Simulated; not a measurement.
**Band-structure calculation, with input and output: CuO (part 3 of 3)**

The same run, continued: CuO (F-43m, 4 atoms in the cell); DFT with PBE, PAW plane waves, Ueff = 4.04 eV on Cu d, spin-polarised; cutoff 420 eV, 7×7×5 k-mesh, Fermi–Dirac smearing of 0.0368 eV, collinear spins. The structure is a generated one, with these elements put on the sites of a known structure type; it need not be a known phase.

Geometry of the input (Å; fractional positions):
```
2.2832  2.2832  0.0000
-2.2832  2.2832  0.0000
0.0000  0.0000  4.5663
Cu 0.0000  0.0000  0.0000
Cu 0.5000  0.5000  0.5000
O  0.5000  0.0000  0.2500
O  0.0000  0.5000  0.7500
```

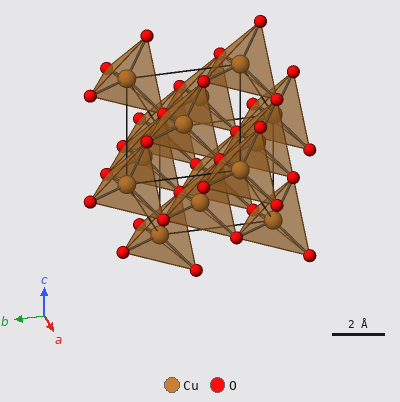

*The structure (polyhedral view of the cell 2 times as large as that of the calculation, set on its symmetry axes, seen at an oblique angle; polyhedra are completed across the faces of the cell).*

Output, continued
```
  k-point 1 ↑: bands = ["-102.5083", "-102.5082", "-59.8975", "-59.8975", "-59.8956", "-59.8956", "-59.8888", "-59.8839", "-9.8265", "-9.2720", "2.6196", "3.1913", "3.3906", "3.3906", "4.1920", "4.1920", "5.3156", "5.5303", "5.6033", "5.7853", "6.9152", "7.1449", "7.1449", "8.5769", "8.8442", "8.8442", "10.8222", "14.6350", "19.0892", "20.9639", "22.6640", "23.2908"]
  k-point 2 ↑: bands = ["-102.5082", "-102.5082", "-59.8970", "-59.8970", "-59.8962", "-59.8962", "-59.8873", "-59.8854", "-9.6560", "-9.4446", "2.7166", "2.9312", "3.5713", "3.5713", "3.8612", "3.8612", "5.2977", "5.4034", "5.6592", "5.7287", "7.4877", "7.7527", "7.7527", "8.0388", "8.3863", "8.3863", "12.1573", "13.5528", "20.0229", "21.3051", "21.9641", "23.1889"]
  k-point 29 ↓: bands = ["-102.0017", "-102.0017", "-59.4056", "-59.4056", "-59.4043", "-59.4042", "-59.3982", "-59.3981", "-8.6430", "-8.6320", "3.4914", "3.5135", "4.3665", "4.4108", "4.9957", "4.9985", "6.0763", "6.0952", "6.2267", "6.3133", "6.8924", "6.8935", "7.2498", "7.2606", "8.1662", "8.2016", "16.5639", "16.8185", "18.6470", "18.9012", "19.8558", "19.9967"]
Occupation matrices written to [file]
--- Löwdin populations: 4 sites ---
  site symbol       q [e]    m [muB]
     0     Cu     17.9905     0.3453
     1     Cu     17.9905     0.3453
     2      O      6.8794     0.4128
     3      O      6.8794     0.4128
  spilling = 0.005204 (of n_electrons = 50.000000)
--- Bader charges: 4 sites ---
  site symbol  charge [e]  shift [e]    m [muB]
     0     Cu      0.9549     0.0053     0.3997
     1     Cu      0.9549     0.0053     0.3997
     2      O     -0.9549     0.0053     0.3563
     3      O     -0.9549     0.0053     0.3563
  estimated error of the sums over rays = 2.3e-4 e
```

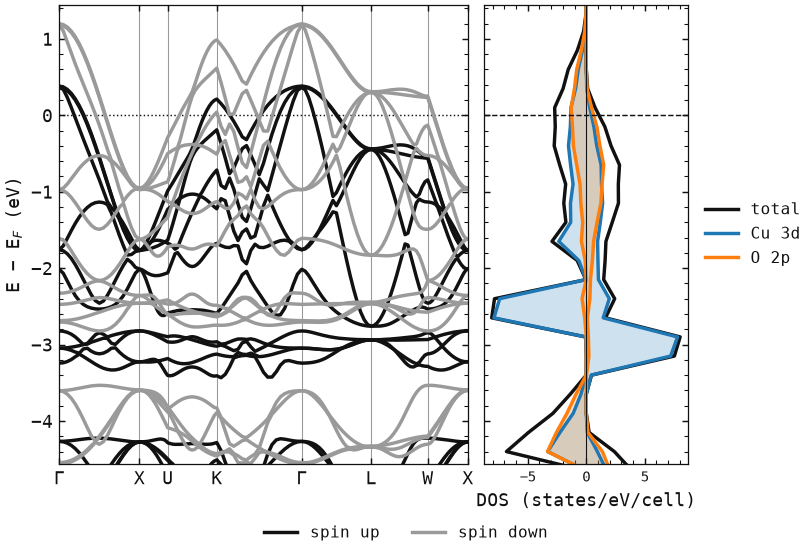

*Band structure along Γ–X–U–K–Γ–L–W–X and density of states (projected on Löwdin-orthogonalised atomic shells), with energies from the Fermi level.*

Bands cross the Fermi level: a metal at this level of theory.

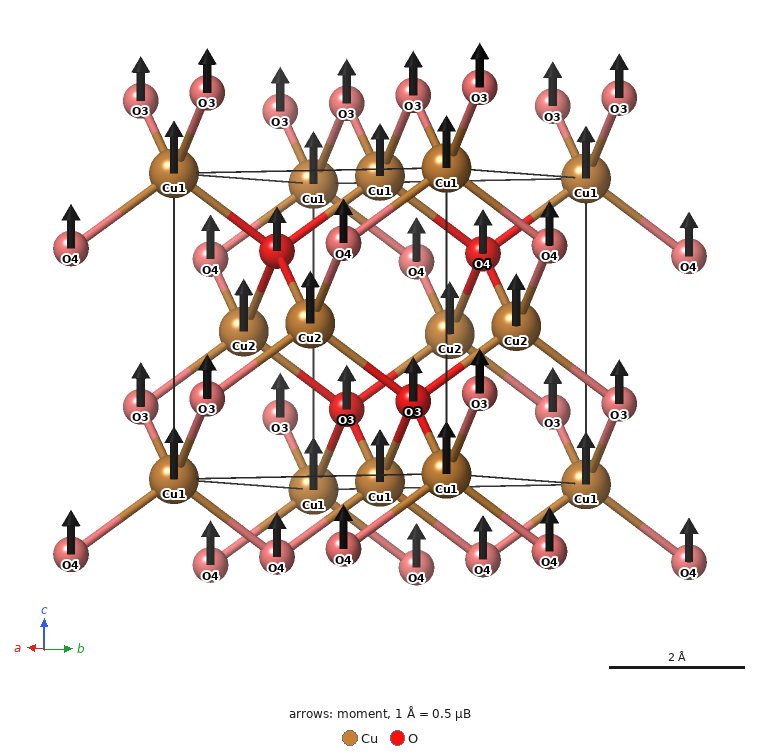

*Magnetic moments of the sites as black arrows (ball-and-stick view of the cell 2 times as large as that of the calculation, set on its symmetry axes, seen at an oblique angle; neighbours outside the cell are drawn fainter; atoms are numbered from 1 in the order of the input); small moments hardly show. The run is collinear, so the axis drawn is arbitrary.*

Site moments: Cu1, Cu2 (0.39 μB); O3, O4 (0.33 μB). They are counted near the atoms and needn't add up to the moment of the cell.

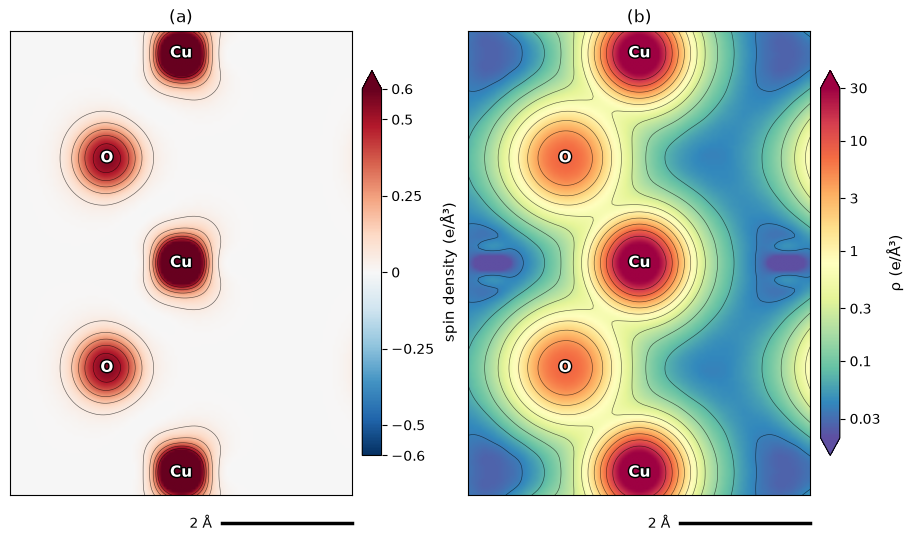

*(a) spin density; (b) valence pseudo-density on the (011) plane of the conventional cell.*

The plane passes through Cu and O nuclei. Cu–O (1.98 Å): ρ is about 0.6 e/Å³ halfway. The density dies away to nearly zero in the voids. The cell of the calculation (4 atoms) carries 1.5 μB net. The fields are those of the smooth PAW valence density.

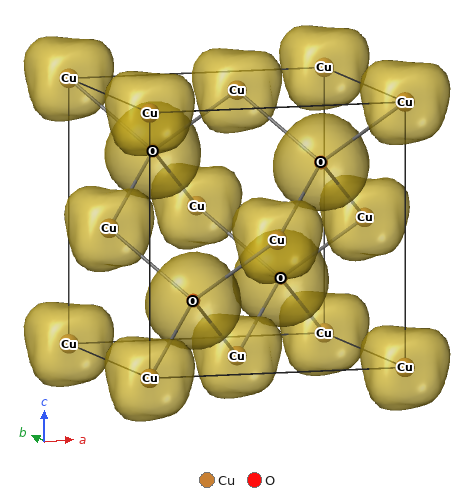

*Isosurface of the spin density at +0.03 e/Å³ (yellow), seen slightly off an axis. Sticks mark near contacts. The outline is the cell set on symmetry axes.*

The cell of the calculation (4 atoms) carries 1.5 μB net.

Run time: the run behind this (4 atoms in its input) took 4.7 min (wall time) on one thread (processor not recorded). The command was `dft run input.yaml --threads 1 --pin off --max-ram 2560MiB --backend cpu --events-out ev --progress --plain --runs-dir out`. The program was a development build.
